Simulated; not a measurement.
# MoSe: a changed input and its effect

System: MoSe (P3m1, 2 atoms in the cell).
Method of run A: Kohn-Sham DFT of a periodic cell, PBEsol with D3(BJ), built-in PAW, no spin polarisation.

The structure was made by a generator; it need not be a known phase. Text and figures count atoms from 1; the logs count them from 0 in places.

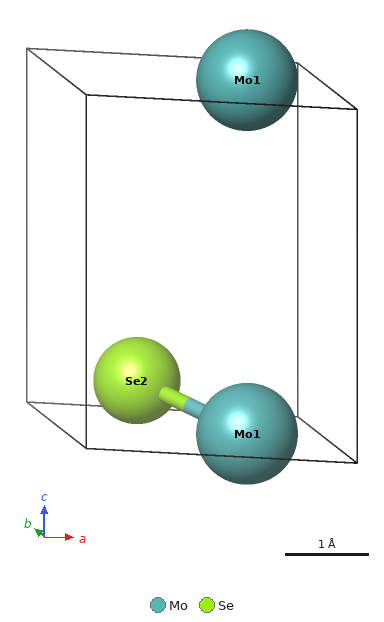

The structure as given in the input (ball-and-stick view of the cell of the calculation, seen slightly off an axis; atoms are numbered from 1 in the order of the input). Near neighbours in the crystal (not all of them lie inside the picture): Mo has 3 Se at 2.04 Å; Se has 3 Mo at 2.04 Å.

Input, run A:
```yaml
crystal:
  lattice:
    - [3.47066859, 0.0, 0.0]
    - [-1.7353343, 3.00568717, 0.0]
    - [0.0, 0.0, 4.37279534]
  atoms:
    - { symbol: Mo, position: [0.66666667, 0.33333333, 0.02544455] }
    - { symbol: Se, position: [0.33333333, 0.66666667, 0.11843047] }
hamiltonian:
  xc: pbesol
  pseudopotentials: { kind: paw }
  dispersion: d3bj
kpoints:
  mp_grid: { grid: [9, 9, 6] }
scf:
  occupations: { method: fermi_dirac, width: 0.05 }
output:
  forces: true
  stress: true
  eigenvalues: true
relax:
  f_tol: 0.01
  max_steps: 40
  cell: { stress_tol: 0.05 }
```

Command:
```bash
dft run input.yaml --threads 2 --pin off --max-ram 5632MiB --backend cpu --events-out ev --progress --plain --runs-dir out
```

Hardware: 2 threads of Intel Xeon @ 2.50GHz (Skylake/Cascade Lake), 189 GiB of memory available, shared host.

Output, shortened to warnings, some set-up lines, iterations and results (run A):
```
WARN: dispersion: an atom stands within reach of a switch of its C6 between two reference coordination numbers of its element: through that C6 alone, e_disp changes by 0.025 eV or more while the distances to its neighbours run over a stretch of 0.05 Å that contains this geometry (sites counted from 0 in the run's list of atoms or, in a supercell that it derives, in that cell's: here a list of 2) …
Basis set: ecut = 420 eV, 885 PW (Γ), exchange–correlation on 48×48×60 points (8 copies of the dense FFT grid, shifted against one another)
Symmetry: 6 space group operations
k-points: 62 of 486 (time reversal used)
Initial density: superposition of atomic densities (neutral atoms: chi_scale 0, normalization atom), corrected by the library's trained network
[...]
SCF iter   1: F=—  HF=-10316.344452 eV  |F-HF|=—  |Δ(HF+E_count)|=         —  Δρ=7.46e-3  dr2=4.73e-2  ethr=1.77e-3  ⟨swp⟩=6.0  Hψ=5897  notcnv=0
SCF iter   2: F=—  HF=-10316.348157 eV  |F-HF|=—  |Δ(HF+E_count)|=   3.70e-3  Δρ=3.86e-3  dr2=5.97e-3  ethr=1.58e-4  ⟨swp⟩=2.0  Hψ=2228  notcnv=0
SCF iter   3: F=—  HF=-10316.348226 eV  |F-HF|=—  |Δ(HF+E_count)|=   6.87e-5  Δρ=1.92e-3  dr2=2.47e-3  ethr=1.99e-5  ⟨swp⟩=2.0  Hψ=2013  notcnv=0
SCF iter   4: F=—  HF=-10316.347628 eV  |F-HF|=—  |Δ(HF+E_count)|=   5.98e-4  Δρ=5.51e-4  dr2=2.96e-4  ethr=8.23e-6  ⟨swp⟩=2.2  Hψ=1433  notcnv=0
SCF iter   5: F=—  HF=-10316.347572 eV  |F-HF|=—  |Δ(HF+E_count)|=   5.51e-5  Δρ=1.77e-4  dr2=1.68e-5  ethr=9.88e-7  ⟨swp⟩=2.0  Hψ=1418  notcnv=0
[... 132 lines ...]
SCF iter   4: F=—  HF=-10322.829706 eV  |F-HF|=—  |Δ(HF+E_count)|=   7.71e-8  Δρ=3.98e-6  dr2=9.15e-10  ethr=1.35e-10  ⟨swp⟩=2.6  Hψ=2107  notcnv=0
SCF iter   5: F=-10322.829706 eV  HF=-10322.829706 eV  |F-HF|=3.64e-12  |Δ(HF+E_count)|=  9.55e-10  Δρ=2.45e-7  dr2=6.82e-12  ethr=3.05e-12  ⟨swp⟩=2.0  Hψ=2008  notcnv=0
SCF iter   6: F=-10322.829706 eV  HF=-10322.829706 eV  |F-HF|=1.82e-12  |Δ(HF+E_count)|=    0.00e0  Δρ=4.50e-8  dr2=7.51e-13  ethr=1.00e-12  ⟨swp⟩=4.0  Hψ=4809  notcnv=0
SCF 17 converged in 6 iterations: F = -10322.829706 eV  dr2 = 7.51e-13
relax step  17: F+E_penalty+E_count = -10322.82970580 eV  Δ(F+E_penalty+E_count) = +1.549e-3 eV  max|allowed force component| = 6.654e-5 eV/Å  Δτ_max = 0.0000 Å  P = -0.040 …
basis re-selected at this cell: Δ(F+E_penalty+E_count) = +1.549e-3 eV, ΔP = -0.041 GPa vs the last step (what re-selecting the basis moved, of the pressure what is left beyond the Pulay correction that the steps carried, after the strain that the cell walked since its last selection, with what the …
SCF converged after 6 iterations
Free energy (F): -10322.829706 eV
Harris-Foulkes:  -10322.829706 eV  (|F-HF|=1.82e-12)
Internal energy: -10322.815626 eV  (E = F + TS)
E sigma→0 (E₀):  -10322.822666 eV
Entropy (-TS):   -0.014080 eV (-7.040 meV/atom)
Fermi energy:    19.498680 eV
--- Per-component energies (eV) ---
  E_band       = -317.449040
  E_kinetic    = 566.653986
  E_local      = -2654.348716  (includes V_loc(G=0)·N_el)
  E_nonlocal   = -444.468648
  E_hartree    = 1237.425285
  E_xc         = -288.036523
  E_vxc        = -329.739247  (∫ρ·V_xc dr)
  E_paw        = -5013.749393  (= ΣΔE_a)
  E_vpaw       = 69.603586  (= ΣTr[D̂ρ^β])
  E_aug_tail   = -0.000549  (compensation charges beyond the density's cutoff)
  E_ewald      = -3726.312197
  E_disp       = -1.196620  (pairwise vdW)
  E_core_change = 1.217750  (= ΣΔE_core)
  E_smearing   = -0.014080  (= −TS)
  E_closure    = 0.000000  (closes the sum)
  Σ components = -10322.829706   (vs F -10322.829706, Δ=0.00e0)
--- Forces (eV/Å), atoms counted from 1 ---
  atom   1  Mo     0.00000000     0.00000000     0.00006644
  atom   2  Se     0.00000000     0.00000000    -0.00006665
  max |Σ_I F_I| component: 2.10e-7 eV/Å
--- Stress (GPa, compression-positive) ---
       -0.041189       0.000000      -0.000000
        0.000000      -0.041189       0.000000
       -0.000000       0.000000      -0.036808
  P = ⅓ Tr σ = -0.0397 GPa (-0.397 kbar)
--- Relaxed structure (16 steps of the walk, 16 accepted, 1 SCFs on fresh bases) ---
  F+E_penalty+E_count = -10322.82970580 eV   max|allowed force component| = 6.654e-5 eV/Å   (the final SCF, on the basis selected at the relaxed cell)
  cell:  # Å, volume = 30.8980 Å³
    - [3.1341422232838423, 2.6068434290112808e-9, 5.925161518940091e-17]
    - [-1.567071113899514, 2.7142467831338264, 2.9625807608927187e-17]
[...]
```

For run B the input was changed thus:
```diff
-  dispersion: d3bj
+  dispersion: d4
+  write_density: true
+  write_potential: true
+  elf: true
+  volumetric_format: npy
```

Predict how the results change.

The total energies belong to different models, so their difference says nothing on which is more stable or more accurate. The volume per atom goes from 15.45 to 15.69 Å³. The SCF takes 128 iterations over all geometry steps against 108.

Output, shortened to warnings, some set-up lines, iterations and results (run B):
```
WARN: dispersion: an atom stands within reach of a switch of its C6 between two reference coordination numbers of its element: through that C6 alone, e_disp changes by 0.025 eV or more while the distances to its neighbours run over a stretch of 0.05 Å that contains this geometry (sites counted from 0 in the run's list of atoms or, in a supercell that it derives, in that cell's: here a list of 2) …
WARN: dispersion: an atom stands within reach of a switch of its C6 between two reference coordination numbers of its element: through that C6 alone, e_disp changes by 0.025 eV or more while the distances to its neighbours run over a stretch of 0.05 Å that contains this geometry (sites counted from 0 in the run's list of atoms or, in a supercell that it derives, in that cell's: here a list of 2) …
Basis set: ecut = 420 eV, 885 PW (Γ), exchange–correlation on 48×48×60 points (8 copies of the dense FFT grid, shifted against one another)
Symmetry: 6 space group operations
k-points: 62 of 486 (time reversal used)
Initial density: superposition of atomic densities (neutral atoms: chi_scale 0, normalization atom), corrected by the library's trained network
[...]
SCF iter   1: F=—  HF=-10315.836671 eV  |F-HF|=—  |Δ(HF+E_count)|=         —  Δρ=7.46e-3  dr2=4.73e-2  ethr=1.77e-3  ⟨swp⟩=6.0  Hψ=5897  notcnv=0
SCF iter   2: F=—  HF=-10315.840376 eV  |F-HF|=—  |Δ(HF+E_count)|=   3.70e-3  Δρ=3.86e-3  dr2=5.97e-3  ethr=1.58e-4  ⟨swp⟩=2.0  Hψ=2228  notcnv=0
SCF iter   3: F=—  HF=-10315.840445 eV  |F-HF|=—  |Δ(HF+E_count)|=   6.87e-5  Δρ=1.92e-3  dr2=2.47e-3  ethr=1.99e-5  ⟨swp⟩=2.0  Hψ=2013  notcnv=0
SCF iter   4: F=—  HF=-10315.839847 eV  |F-HF|=—  |Δ(HF+E_count)|=   5.98e-4  Δρ=5.51e-4  dr2=2.96e-4  ethr=8.23e-6  ⟨swp⟩=2.2  Hψ=1433  notcnv=0
SCF iter   5: F=—  HF=-10315.839792 eV  |F-HF|=—  |Δ(HF+E_count)|=   5.51e-5  Δρ=1.77e-4  dr2=1.68e-5  ethr=9.88e-7  ⟨swp⟩=2.0  Hψ=1418  notcnv=0
[... 158 lines ...]
SCF iter   4: F=-10322.337052 eV  HF=-10322.337052 eV  |F-HF|=0.00e0  |Δ(HF+E_count)|=  3.64e-12  Δρ=3.80e-8  dr2=2.04e-13  ethr=1.00e-12  ⟨swp⟩=1.0  Hψ=1178  notcnv=0
SCF iter   5: F=-10322.337052 eV  HF=-10322.337052 eV  |F-HF|=0.00e0  |Δ(HF+E_count)|=    0.00e0  Δρ=3.61e-9  dr2=4.09e-15  ethr=1.00e-12  ⟨swp⟩=1.0  Hψ=1178  notcnv=0
SCF iter   6: F=-10322.337052 eV  HF=-10322.337052 eV  |F-HF|=1.82e-12  |Δ(HF+E_count)|=  1.82e-12  Δρ=1.67e-9  dr2=6.51e-16  ethr=1.00e-12  ⟨swp⟩=2.2  Hψ=3561  notcnv=0
SCF 20 converged in 6 iterations: F = -10322.337052 eV  dr2 = 6.51e-16
relax step  20: F+E_penalty+E_count = -10322.33705161 eV  Δ(F+E_penalty+E_count) = +1.530e-6 eV  max|allowed force component| = 8.184e-5 eV/Å  Δτ_max = 0.0000 Å  P = -0.000 …
basis re-selected at this cell: Δ(F+E_penalty+E_count) = +1.530e-6 eV, ΔP = +0.000 GPa vs the last step (what re-selecting the basis moved, of the pressure what is left beyond the Pulay correction that the steps carried, after the strain that the cell walked since its last selection, with what the …
SCF converged after 6 iterations
Free energy (F): -10322.337052 eV
Harris-Foulkes:  -10322.337052 eV  (|F-HF|=1.82e-12)
Internal energy: -10322.322489 eV  (E = F + TS)
E sigma→0 (E₀):  -10322.329770 eV
Entropy (-TS):   -0.014563 eV (-7.281 meV/atom)
Fermi energy:    19.153972 eV
--- Per-component energies (eV) ---
  E_band       = -327.286878
  E_kinetic    = 565.661886
  E_local      = -2684.364873  (includes V_loc(G=0)·N_el)
  E_nonlocal   = -444.501309
  E_hartree    = 1247.751432
  E_xc         = -287.627031
  E_vxc        = -329.199393  (∫ρ·V_xc dr)
  E_paw        = -5013.726316  (= ΣΔE_a)
  E_vpaw       = 69.614483  (= ΣTr[D̂ρ^β])
  E_aug_tail   = -0.000539  (compensation charges beyond the density's cutoff)
  E_ewald      = -3706.043820
  E_disp       = -0.689671  (pairwise vdW)
  E_core_change = 1.217750  (= ΣΔE_core)
  E_smearing   = -0.014563  (= −TS)
  E_closure    = -0.000000  (closes the sum)
  Σ components = -10322.337052   (vs F -10322.337052, Δ=0.00e0)
--- Forces (eV/Å), atoms counted from 1 ---
  atom   1  Mo    -0.00000000    -0.00000000     0.00008184
  atom   2  Se     0.00000000    -0.00000000    -0.00008183
  max |Σ_I F_I| component: 1.04e-8 eV/Å
--- Stress (GPa, compression-positive) ---
       -0.000544       0.000000      -0.000000
        0.000000      -0.000544      -0.000000
       -0.000000      -0.000000      -0.000394
  P = ⅓ Tr σ = -0.0005 GPa (-0.005 kbar)
--- Relaxed structure (18 steps of the walk, 17 accepted, 2 SCFs on fresh bases) ---
  F+E_penalty+E_count = -10322.33705161 eV   max|allowed force component| = 8.184e-5 eV/Å   (the final SCF, on the basis selected at the relaxed cell)
  cell:  # Å, volume = 31.3814 Å³
    - [3.1567192471907224, 2.62562201023079e-9, 5.758850111147331e-17]
    - [-1.5783596258692167, 2.7337990593696437, 2.8794250569564076e-17]
    - [7.255741146194551e-17, 8.378208223944694e-17, 3.6363863001833567]
  atoms:
    - { symbol: Mo, position: [0.6666666666666666, 0.3333333333333333, -0.17806371406876773] }
[...]
```

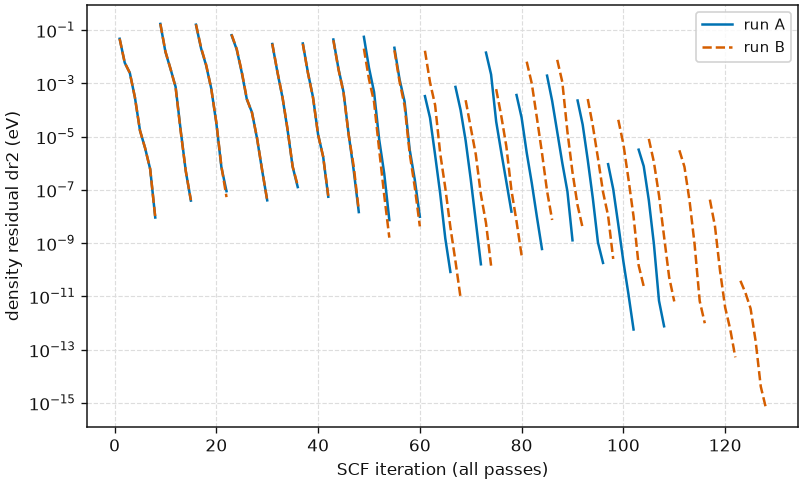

Convergence of the two runs: density residual dr2 against the SCF iteration. A break in a curve parts two SCF passes. Run A takes 108 iterations in all, and run B takes 128.

The two runs side by side:

```csv
quantity,run A,run B
outcome,converged,converged
free energy per atom (eV),−5161.4149,−5161.1685
"energy per atom, smearing taken to zero (eV)",−5161.4113,−5161.1649
gap on the mesh (eV),0.00,0.00
pressure (GPa),−0.04,0.00
volume per atom (Å³),15.45,15.69
largest force (eV/Å),0.000,0.000
SCF iterations,108,128
irreducible k-points,62,62
wall time (shared host),89 s,1.9 min
```
